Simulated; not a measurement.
Geometry relaxation, with input and output: SiC (part 1 of 2)

SiC (slab, 2 atoms in the cell), computed with DFT PBE+D3(BJ), scalar-relativistic, plane waves, PAW, no spin polarisation.

It belongs to a series of runs on one base structure; here: sheet relaxed with its cell in the plane. Figures and captions count atoms from 1; the log counts them from 0 in places.

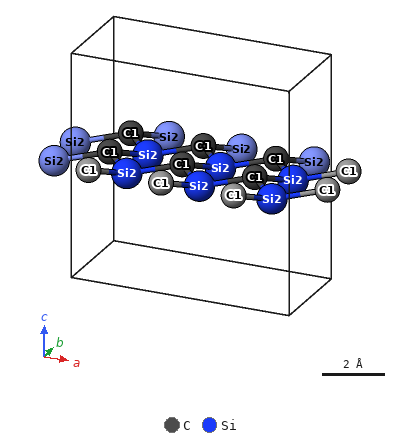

*The structure as given in the input (ball-and-stick view of the 3 × 2 repeat of the cell, with the vacuum cut short, seen slightly off an axis; neighbours outside the cell are drawn fainter; atoms are numbered from 1 in the order of the input).*

Input:
```yaml
crystal:
  lattice:
    - [3.17349523, 0.0, 0.0]
    - [-1.58674762, 2.74832749, 0.0]
    - [0.0, 0.0, 20.3739998302]
  atoms:
    - { symbol: C, position: [0.33333333, 0.66666667, 0.5091783605] }
    - { symbol: Si, position: [0.66666667, 0.33333333, 0.4908216395] }
basis:
  ecutwfc: 420
  fft_grid_basis: typed
kpoints:
  mp_grid: { grid: [12, 12, 1] }
hamiltonian:
  xc: pbe
  dispersion: d3bj
scf:
  occupations: { method: gaussian, width: 0.05 }
output:
  forces: true
  eigenvalues: true
  stress: true
efield:
  axis: 3
  dipole_correction: true
  ramp_width: 0.04
relax:
  adjacent_minimum: "off"
  f_tol: 0.02
  max_steps: 60
  cell: { fix: [c, alpha, beta], stress_tol: 0.05 }
```

Machine: 4 threads of Arm Neoverse V2, 112 GiB of memory available, shared host.

Launch command:
```bash
dft run input.yaml --threads 4 --pin off --max-ram 5898MiB --backend cpu --events-out ev --progress --plain --runs-dir out
```

Output:
```
Engine: dft, aarch64-unknown-linux-gnu
Pseudopotentials: kind: paw
Pseudopotential: C, paw, valence charge 4, recommended cutoff 420 eV (normal), C.paw
Pseudopotential: Si, paw, valence charge 4, recommended cutoff 420 eV (normal), Si.paw
Functional definition: PBE
  parameter kappa = 0.804
  parameter beta = 0.06672455060314922
  exchange = pbe_x(kappa = kappa, mu = beta*pi^2/3)
  correlation = pbe_c(beta = beta)
Crystal: 2 atoms, lattice volume = 177.698 Å³
Basis set: ecut = 420 eV, 3477 PW (Γ), exchange–correlation on 48×48×288 points (8 copies of the dense FFT grid, shifted against one another)
Bands: 8, of which v1, the nominal top of the filled ones, is band 4 counted from 1 (3 counted from 0)
Symmetry: 6 space group operations
Space group: P3m1 (ITA 156), of the structure as read, at distance tolerance 5.6e-5 Å
k-points: 19 of 144 (time reversal used)
Non-local potential: C, projectors of the file, l = 0: 2, l = 1: 2, l = 2: 1
Non-local potential: Si, projectors of the file, l = 0: 2, l = 1: 2, l = 2: 2
PAW form: soft (Blöchl's): semilocal exchange-correlation on the pseudo side does not see the compensation charge
PAW one-centre angular grid: C, 110 points (default); XC on 64 Gauss nodes
PAW one-centre angular grid: Si, 110 points (default); XC on 64 Gauss nodes
Initial density: superposition of atomic densities (neutral atoms: chi_scale 0, normalization atom), corrected by the library's trained network
Initial wavefunctions: pseudopotential atomic-orbital guess
Functional: x = pbe(κ = 0.804, μ = 0.2195149727645171), c = pbe(β = 0.06672455060314922)
SCF iter   1: F=—  HF=-885.913249 eV  |F-HF|=—  |Δ(HF+E_count)|=         —  Δρ=9.24e-4  dr2=1.85e-3  ethr=1.77e-3  p=-0.072 e·Å  D=-7.28e-2 V/Å  ΔV_dip=1.48 eV  dr2_dipole=6.81e-5  V_vac-E_F(+/−)=5.13/3.64 eV  ⟨swp⟩=7.9  Hψ=1565  notcnv=0
efield: sawtooth ramp at fractional position 0.9800 (placed from the atoms, in the widest stretch of the axis that holds none; the zero of the levels goes with the place), width 0.0400; the density the first Hamiltonian is built on has a dipole p = -0.072 e·Å; the dipole correction subtracts the counter field D = -7.28e-2 V/Å, which shifts the + side's vacuum level by +1.48 eV against the − side's; the planar-averaged density in the ramp window peaks in size at 3.2e-6 e/Å³
preconditioner: auto → none  [insulator: Δε(μ)=1.698 eV  Ē_g=10.686 eV  σ=0.050 eV  W_gap=1.00  n_scr=10 (ndim 8)  ℏωp=7.9 eV  f_vac=0.756  D(μ)=0.00/eV (n_scr^D=0)  ε∞_Penn≈1.5]
SCF iter   2: F=—  HF=-885.916549 eV  |F-HF|=—  |Δ(HF+E_count)|=   3.30e-3  Δρ=7.51e-4  dr2=2.55e-3  ethr=2.31e-5  p=-0.066 e·Å  D=-6.69e-2 V/Å  ΔV_dip=1.36 eV  dr2_dipole=2.46e-4  V_vac-E_F(+/−)=5.04/3.67 eV  ⟨swp⟩=2.7  Hψ=447  notcnv=0
SCF iter   3: F=—  HF=-885.916882 eV  |F-HF|=—  |Δ(HF+E_count)|=   3.34e-4  Δρ=4.10e-4  dr2=7.10e-4  ethr=2.31e-5  p=-0.072 e·Å  D=-7.33e-2 V/Å  ΔV_dip=1.49 eV  dr2_dipole=8.08e-5  V_vac-E_F(+/−)=5.09/3.59 eV  ⟨swp⟩=2.1  Hψ=271  notcnv=0
SCF iter   4: F=—  HF=-885.917340 eV  |F-HF|=—  |Δ(HF+E_count)|=   4.58e-4  Δρ=2.02e-4  dr2=1.32e-4  ethr=8.88e-6  p=-0.070 e·Å  D=-7.12e-2 V/Å  ΔV_dip=1.45 eV  dr2_dipole=9.52e-6  V_vac-E_F(+/−)=5.06/3.61 eV  ⟨swp⟩=2.6  Hψ=218  notcnv=0
SCF iter   5: F=—  HF=-885.917508 eV  |F-HF|=—  |Δ(HF+E_count)|=   1.68e-4  Δρ=5.56e-5  dr2=1.01e-5  ethr=1.66e-6  p=-0.069 e·Å  D=-7.07e-2 V/Å  ΔV_dip=1.44 eV  dr2_dipole=5.28e-7  V_vac-E_F(+/−)=5.05/3.61 eV  ⟨swp⟩=2.4  Hψ=260  notcnv=0
SCF iter   6: F=—  HF=-885.917534 eV  |F-HF|=—  |Δ(HF+E_count)|=   2.66e-5  Δρ=8.85e-6  dr2=1.70e-7  ethr=1.26e-7  p=-0.069 e·Å  D=-7.06e-2 V/Å  ΔV_dip=1.44 eV  dr2_dipole=4.34e-9  V_vac-E_F(+/−)=5.05/3.61 eV  ⟨swp⟩=3.0  Hψ=282  notcnv=0
iter 7 did not close the SCF: its close was put off until two iterations running show no level that it waits for move by more than its bar (scf_convergence_deferred on its scf_iter line)
SCF iter   7: F=-885.917536 eV  HF=-885.917536 eV  |F-HF|=2.57e-8  |Δ(HF+E_count)|=   1.39e-6  Δρ=1.02e-6  dr2=1.84e-9  ethr=1.25e-9  p=-0.069 e·Å  D=-7.06e-2 V/Å  ΔV_dip=1.44 eV  dr2_dipole=4.76e-11  V_vac-E_F(+/−)=5.05/3.61 eV  ⟨swp⟩=11.8  Hψ=1088  notcnv=0
iter 8 did not close the SCF: its close was put off until two iterations running show no level that it waits for move by more than its bar (scf_convergence_deferred on its scf_iter line)
SCF iter   8: F=-885.917536 eV  HF=-885.917536 eV  |F-HF|=4.32e-9  |Δ(HF+E_count)|=   2.20e-8  Δρ=2.22e-7  dr2=1.94e-10  ethr=2.30e-11  p=-0.069 e·Å  D=-7.06e-2 V/Å  ΔV_dip=1.44 eV  dr2_dipole=1.64e-11  V_vac-E_F(+/−)=5.05/3.61 eV  ⟨swp⟩=3.2  Hψ=747  notcnv=0
SCF iter   9: F=-885.917536 eV  HF=-885.917536 eV  |F-HF|=4.99e-11  |Δ(HF+E_count)|=   4.37e-9  Δρ=3.41e-8  dr2=3.60e-12  ethr=2.42e-12  p=-0.069 e·Å  D=-7.06e-2 V/Å  ΔV_dip=1.44 eV  dr2_dipole=4.77e-13  V_vac-E_F(+/−)=5.05/3.61 eV  ⟨swp⟩=1.7  Hψ=547  notcnv=0
SCF 1 converged in 9 iterations: F = -885.917536 eV  dr2 = 3.60e-12
  greatest PAW one-centre occupation: 0.658 electrons in one spin orbital (limit 2), on the C atom at site 0 (counted from 0), in its partial waves of l = 0
relax step   1: F+E_penalty+E_count = -885.91753572 eV  Δ(F+E_penalty+E_count) = +0.000e0 eV  max|allowed force component| = 2.150e0 eV/Å  Δτ_max = 0.0000 Å  P = -1.996 GPa  Ω = 177.698 Å³  fix = [c, alpha, beta]  reactions: c -0.724 GPa  (9 SCF iters, dr2 threshold 1.00e-7 eV, accepted)
Crystal: 2 atoms, lattice volume = 181.019 Å³
Basis set: ecut = 420 eV, 3585 PW (Γ), exchange–correlation on 48×48×288 points (8 copies of the dense FFT grid, shifted against one another)
Initial density: handed on by an earlier stage of this run
Initial wavefunctions: those handed on with the density
iter 1 solved again at ethr=2.40e-3 eV; its pass at ethr=3.10e-3 eV (dr2=1.92e-1 eV) is discarded
SCF iter   1: F=—  HF=-886.287950 eV  |F-HF|=—  |Δ(HF+E_count)|=         —  Δρ=8.29e-3  dr2=2.02e-1  ethr=2.40e-3  p=-0.071 e·Å  D=-7.06e-2 V/Å  ΔV_dip=1.44 eV  dr2_dipole=1.91e-2  V_vac-E_F(+/−)=4.76/3.33 eV  ⟨swp⟩=1.0  Hψ=1675  notcnv=0
efield: sawtooth ramp at fractional position 0.9800 (handed on by an earlier solve), width 0.0400; the density the first Hamiltonian is built on has a dipole p = -0.071 e·Å; the dipole correction subtracts the counter field D = -7.06e-2 V/Å, which shifts the + side's vacuum level by +1.44 eV against the − side's; the planar-averaged density in the ramp window peaks in size at 8.1e-8 e/Å³
preconditioner: auto → none  [insulator: Δε(μ)=2.265 eV  Ē_g=10.918 eV  σ=0.050 eV  W_gap=1.00  n_scr=10 (ndim 8)  ℏωp=7.8 eV  f_vac=0.758  D(μ)=0.00/eV (n_scr^D=0)  ε∞_Penn≈1.5]
SCF iter   2: F=—  HF=-886.259034 eV  |F-HF|=—  |Δ(HF+E_count)|=   2.89e-2  Δρ=3.77e-3  dr2=1.03e-1  ethr=2.40e-3  p=0.027 e·Å  D=2.71e-2 V/Å  ΔV_dip=-0.55 eV  dr2_dipole=1.62e-2  V_vac-E_F(+/−)=3.64/4.20 eV  ⟨swp⟩=3.5  Hψ=585  notcnv=0
SCF iter   3: F=—  HF=-886.231053 eV  |F-HF|=—  |Δ(HF+E_count)|=   2.80e-2  Δρ=2.18e-3  dr2=3.45e-3  ethr=1.29e-3  p=-0.025 e·Å  D=-2.47e-2 V/Å  ΔV_dip=0.50 eV  dr2_dipole=9.94e-5  V_vac-E_F(+/−)=4.21/3.71 eV  ⟨swp⟩=2.8  Hψ=526  notcnv=0
SCF iter   4: F=—  HF=-886.230861 eV  |F-HF|=—  |Δ(HF+E_count)|=   1.91e-4  Δρ=9.67e-4  dr2=6.22e-4  ethr=4.32e-5  p=-0.021 e·Å  D=-2.08e-2 V/Å  ΔV_dip=0.42 eV  dr2_dipole=2.83e-6  V_vac-E_F(+/−)=4.20/3.78 eV  ⟨swp⟩=2.4  Hψ=238  notcnv=0
SCF iter   5: F=—  HF=-886.230923 eV  |F-HF|=—  |Δ(HF+E_count)|=   6.17e-5  Δρ=2.14e-4  dr2=3.62e-5  ethr=7.78e-6  p=-0.022 e·Å  D=-2.16e-2 V/Å  ΔV_dip=0.44 eV  dr2_dipole=5.87e-7  V_vac-E_F(+/−)=4.21/3.77 eV  ⟨swp⟩=2.1  Hψ=228  notcnv=0
SCF iter   6: F=—  HF=-886.230928 eV  |F-HF|=—  |Δ(HF+E_count)|=   4.69e-6  Δρ=1.57e-5  dr2=1.01e-6  ethr=4.52e-7  p=-0.021 e·Å  D=-2.11e-2 V/Å  ΔV_dip=0.43 eV  dr2_dipole=6.01e-8  V_vac-E_F(+/−)=4.20/3.77 eV  ⟨swp⟩=1.9  Hψ=202  notcnv=0
SCF iter   7: F=-886.230928 eV  HF=-886.230928 eV  |F-HF|=8.00e-10  |Δ(HF+E_count)|=   1.62e-7  Δρ=3.03e-6  dr2=1.76e-8  ethr=2.50e-9  p=-0.021 e·Å  D=-2.12e-2 V/Å  ΔV_dip=0.43 eV  dr2_dipole=1.76e-10  V_vac-E_F(+/−)=4.20/3.77 eV  ⟨swp⟩=8.1  Hψ=984  notcnv=0
SCF 2 converged in 7 iterations: F = -886.230928 eV  dr2 = 1.76e-8
  greatest PAW one-centre occupation: 0.641 electrons in one spin orbital (limit 2), on the C atom at site 0 (counted from 0), in its partial waves of l = 0
relax step   2: F+E_penalty+E_count = -886.23092766 eV  Δ(F+E_penalty+E_count) = -3.134e-1 eV  max|allowed force component| = 5.741e-1 eV/Å  Δτ_max = 0.1377 Å  P = -2.197 GPa  Ω = 181.019 Å³  energy of the carried Pulay correction = -6.581e-4 eV  fix = [c, alpha, beta]  reactions: c -0.055 GPa  (7 SCF iters, dr2 threshold 2.00e-7 eV, accepted)
Crystal: 2 atoms, lattice volume = 175.930 Å³
Basis set: ecut = 420 eV, 3393 PW (Γ), exchange–correlation on 48×48×288 points (8 copies of the dense FFT grid, shifted against one another)
iter 1 solved again at ethr=7.15e-4 eV; its pass at ethr=3.10e-3 eV (dr2=5.72e-2 eV) is discarded
SCF iter   1: F=—  HF=-886.361861 eV  |F-HF|=—  |Δ(HF+E_count)|=         —  Δρ=4.67e-3  dr2=5.97e-2  ethr=7.15e-4  p=-0.021 e·Å  D=-2.12e-2 V/Å  ΔV_dip=0.43 eV  dr2_dipole=1.52e-3  V_vac-E_F(+/−)=4.32/3.89 eV  ⟨swp⟩=1.0  Hψ=1451  notcnv=0
efield: sawtooth ramp at fractional position 0.9800 (handed on by an earlier solve), width 0.0400; the density the first Hamiltonian is built on has a dipole p = -0.021 e·Å; the dipole correction subtracts the counter field D = -2.12e-2 V/Å, which shifts the + side's vacuum level by +0.43 eV against the − side's; the planar-averaged density in the ramp window peaks in size at 3.2e-8 e/Å³
preconditioner: auto → none  [insulator: Δε(μ)=2.514 eV  Ē_g=11.267 eV  σ=0.050 eV  W_gap=1.00  n_scr=10 (ndim 8)  ℏωp=7.9 eV  f_vac=0.757  D(μ)=0.00/eV (n_scr^D=0)  ε∞_Penn≈1.5]
SCF iter   2: F=—  HF=-886.348311 eV  |F-HF|=—  |Δ(HF+E_count)|=   1.36e-2  Δρ=2.17e-3  dr2=1.45e-2  ethr=7.15e-4  p=0.007 e·Å  D=6.83e-3 V/Å  ΔV_dip=-0.14 eV  dr2_dipole=1.18e-3  V_vac-E_F(+/−)=3.77/3.91 eV  ⟨swp⟩=3.1  Hψ=412  notcnv=0
SCF iter   3: F=—  HF=-886.344293 eV  |F-HF|=—  |Δ(HF+E_count)|=   4.02e-3  Δρ=6.72e-4  dr2=6.09e-4  ethr=1.81e-4  p=-0.009 e·Å  D=-9.10e-3 V/Å  ΔV_dip=0.19 eV  dr2_dipole=4.24e-5  V_vac-E_F(+/−)=3.98/3.79 eV  ⟨swp⟩=2.8  Hψ=361  notcnv=0
SCF iter   4: F=—  HF=-886.344151 eV  |F-HF|=—  |Δ(HF+E_count)|=   1.42e-4  Δρ=3.07e-4  dr2=1.45e-4  ethr=7.62e-6  p=-0.005 e·Å  D=-5.37e-3 V/Å  ΔV_dip=0.11 eV  dr2_dipole=1.04e-5  V_vac-E_F(+/−)=3.93/3.82 eV  ⟨swp⟩=2.7  Hψ=257  notcnv=0
SCF iter   5: F=—  HF=-886.344152 eV  |F-HF|=—  |Δ(HF+E_count)|=   7.53e-7  Δρ=8.75e-5  dr2=5.76e-6  ethr=1.81e-6  p=-0.006 e·Å  D=-6.62e-3 V/Å  ΔV_dip=0.13 eV  dr2_dipole=7.09e-8  V_vac-E_F(+/−)=3.94/3.80 eV  ⟨swp⟩=2.3  Hψ=210  notcnv=0
iter 6 did not close the SCF: its close was put off until two iterations running show no level that it waits for move by more than its bar (scf_convergence_deferred on its scf_iter line)
SCF iter   6: F=-886.344153 eV  HF=-886.344154 eV  |F-HF|=1.25e-7  |Δ(HF+E_count)|=   1.84e-6  Δρ=7.35e-6  dr2=1.77e-7  ethr=2.50e-9  p=-0.006 e·Å  D=-6.43e-3 V/Å  ΔV_dip=0.13 eV  dr2_dipole=1.39e-8  V_vac-E_F(+/−)=3.94/3.80 eV  ⟨swp⟩=5.8  Hψ=1033  notcnv=0
SCF iter   7: F=-886.344154 eV  HF=-886.344154 eV  |F-HF|=8.06e-10  |Δ(HF+E_count)|=   2.28e-8  Δρ=1.91e-6  dr2=4.54e-9  ethr=2.21e-9  p=-0.006 e·Å  D=-6.46e-3 V/Å  ΔV_dip=0.13 eV  dr2_dipole=5.14e-11  V_vac-E_F(+/−)=3.94/3.80 eV  ⟨swp⟩=3.0  Hψ=570  notcnv=0
SCF 3 converged in 7 iterations: F = -886.344154 eV  dr2 = 4.54e-9
  greatest PAW one-centre occupation: 0.645 electrons in one spin orbital (limit 2), on the C atom at site 0 (counted from 0), in its partial waves of l = 0
relax step   3: F+E_penalty+E_count = -886.34415353 eV  Δ(F+E_penalty+E_count) = -1.132e-1 eV  max|allowed force component| = 1.627e-1 eV/Å  Δτ_max = 0.0353 Å  P = -1.413 GPa  Ω = 175.930 Å³  energy of the carried Pulay correction = +3.553e-4 eV  fix = [c, alpha, beta]  reactions: c -0.004 GPa  (7 SCF iters, dr2 threshold 2.00e-7 eV, accepted)
Crystal: 2 atoms, lattice volume = 169.898 Å³
Basis set: ecut = 420 eV, 3321 PW (Γ), exchange–correlation on 48×48×288 points (8 copies of the dense FFT grid, shifted against one another)
iter 1 solved again at ethr=7.53e-4 eV; its pass at ethr=3.10e-3 eV (dr2=6.02e-2 eV) is discarded
```
